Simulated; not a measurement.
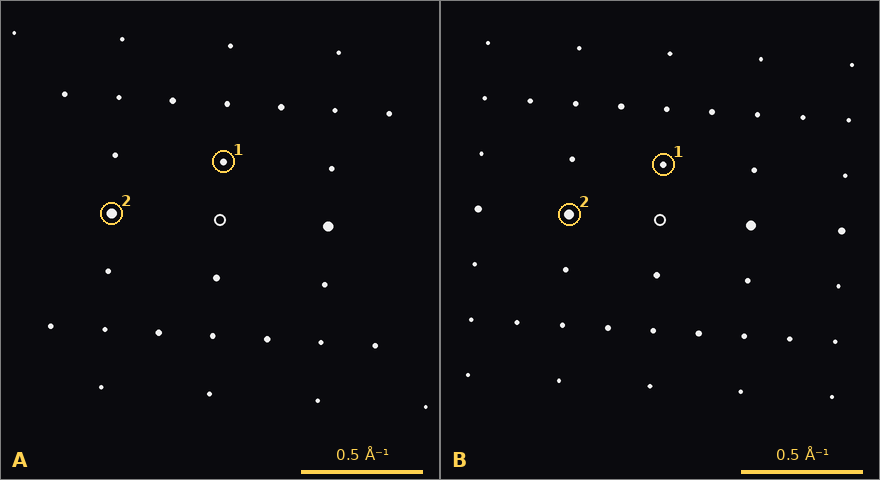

Kinematic electron diffraction patterns (120 kV, B = 0.5 Å², same scale) along [101] of the run's own cell, for the start and the end of one relaxation of Bi2Te with DFT PBE, scalar-relativistic, plane waves, PAW. k mesh 8×8×6. The start is a generated model structure, and the relaxation ends in the nearest stationary point of its symmetry, not necessarily the ground state. Spot 1 is -1 0 1 and spot 2 is 0 -2 0 in both.

Start structure:

```yaml
crystal:
  lattice:
    - [5.27253, 0.00000, 0.00000]
    - [0.00000, 5.27253, 0.00000]
    - [0.00000, 0.00000, 7.59041]
  atoms:
    - { symbol: Bi, position: [0.00000, 0.50000, 0.20300] }
    - { symbol: Bi, position: [0.00000, 0.50000, 0.70300] }
    - { symbol: Bi, position: [0.50000, 0.00000, 0.29700] }
    - { symbol: Bi, position: [0.50000, 0.00000, 0.79700] }
    - { symbol: Te, position: [0.00000, 0.00000, 0.00000] }
    - { symbol: Te, position: [0.50000, 0.50000, 0.50000] }
```

Q: Which pattern belongs to the start structure, and which to the relaxed one?

A: B is the start: its cell gives d(1) = 4.330 Å, d(2) = 2.636 Å and an angle of 90.0°. A is the relaxed structure, with d(1) = 4.133 Å (-4.6 %), d(2) = 2.217 Å (-15.9 %) and 90.0°.

Q: Summarise the relaxation behind the change.

A: The volume changed by +6.4 % to 37.41 Å³ an atom; with the mean shift removed, the atoms moved by up to 1.16 Å relative to the cell; the space group stayed P4_2/nmc (No. 137); the free energy fell by 280 meV an atom. Relaxed cell: a = 4.433 Å, b = 4.433 Å, c = 11.419 Å, α = 90.00°, β = 90.00°, γ = 90.00°.

Run time: the PBE cell relaxation behind this (6 atoms in its input) needed 9.9 min of wall time on one thread of Intel Xeon 6975P-C (Granite Rapids), with a peak memory of 0.82 GiB. Command: `dft run input.yaml --threads 1 --pin off --max-ram 2560MiB --backend cpu --events-out ev --progress --plain --runs-dir out`. The host was shared, and the program was a development build.
